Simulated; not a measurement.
## Electronic structure of LiBeH$_{3}$ in real space

Input file:

```
crystal:
  lattice:
    - [1.38718887, 0.80089387, 6.76719849]
    - [-1.38718887, 0.80089387, 6.76719849]
    - [0.0, -1.60178774, 6.76719849]
  atoms:
    - { symbol: Be, position: [0.60325386, 0.60325386, 0.60325386] }
    - { symbol: Li, position: [0.39636486, 0.39636486, 0.39636486] }
    - { symbol: H, position: [0.99815241, 0.99815241, 0.99815241] }
    - { symbol: H, position: [0.78426043, 0.78426043, 0.78426043] }
    - { symbol: H, position: [0.21796744, 0.21796744, 0.21796744] }
kpoints:
  mp_grid: { grid: [8, 8, 8] }
hamiltonian:
  xc: pbesol
scf:
  occupations: { method: fermi_dirac, width: 0.03 }
relax:
  f_tol: 0.01
  cell: {}
  max_steps: 120
output:
  write_density: true
  write_potential: true
  elf: true
  volumetric_format: npy
```

Launched as:

```sh
dft run input.yaml --threads 2 --pin off --max-ram 2211MiB --backend cpu --events-out ev --progress --plain --runs-dir out
```

Below, planes, directions and counts refer to the conventional cell (a = 2.55 Å, b = 2.55 Å, c = 18.17 Å, α = 90.00°, β = 90.00°, γ = 120.00°).

The fields are those of the run's last geometry, not of the input's.

Space group R3m; a cell that goes back to a database of computed crystals (as listed there, or changed since), not necessarily the ambient phase; started from the BiSbTe3-160 prototype, which need not be the ambient phase.

The calculation used an electronic-structure code, DFT, PBEsol, plane waves, PAW.

Core electrons are frozen (PAW), and the valence fields are smoothed inside the atomic spheres.

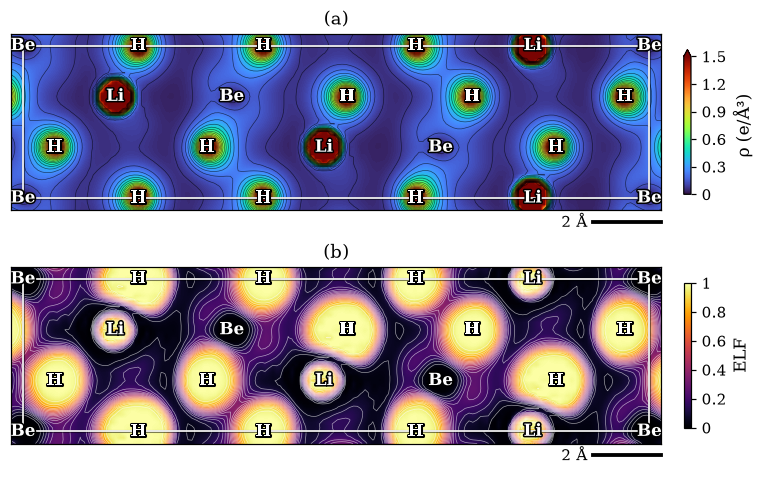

Figure 1. (a) valence pseudo-density; (b) ELF on the (110) plane of the conventional cell.

Question: Describe what can be read from this map.

Answer: Atoms in the plane: Be, Li and H.
Li–H (1.62 Å): the density is about 0.25 e/Å³ at the midpoint; the ELF climbs to about 1 towards the hydrogen (a hydride-like H with a filled shell, bound largely ionically).
Be–H (1.64 Å): the density is about 0.33 e/Å³ at the midpoint; the ELF climbs to about 1 towards the hydrogen.
Be–H (1.73 Å): ρ at the midpoint is about 0.28 e/Å³; the ELF climbs to about 1 towards the hydrogen.
Between the atoms the lowest density in this plane is 0.03 e/Å³.
The features right at Li lie inside the PAW spheres, where the map follows smoothed inner orbitals and isn't to be read closely.

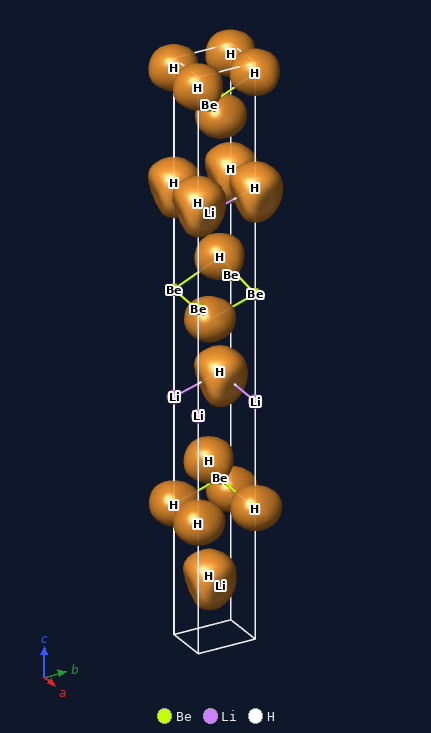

Figure 2. Isosurface of the ELF at 0.8 (orange), seen slightly off an axis. Core shells and regions of very low density are left out. Sticks mark near contacts.

Question: What do the ELF domains correspond to?

Answer: The ELF exceeds this value in nine regions around hydrogen nuclei, counted in one cell of 15 atoms. Regions shared between cells count once.

Question: Metal or insulator at this level of theory?

Answer: It is gapped, with a Kohn–Sham gap of 2.0 eV at the computed k-points, an upper bound to the gap of this method.

Time and hardware: the PBEsol relaxation behind this (5 atoms in its input) needed 16 s of wall time on 2 threads of Arm Neoverse V2, with a peak memory of 0.34 GiB. The host was shared with other jobs. The program was a development build.
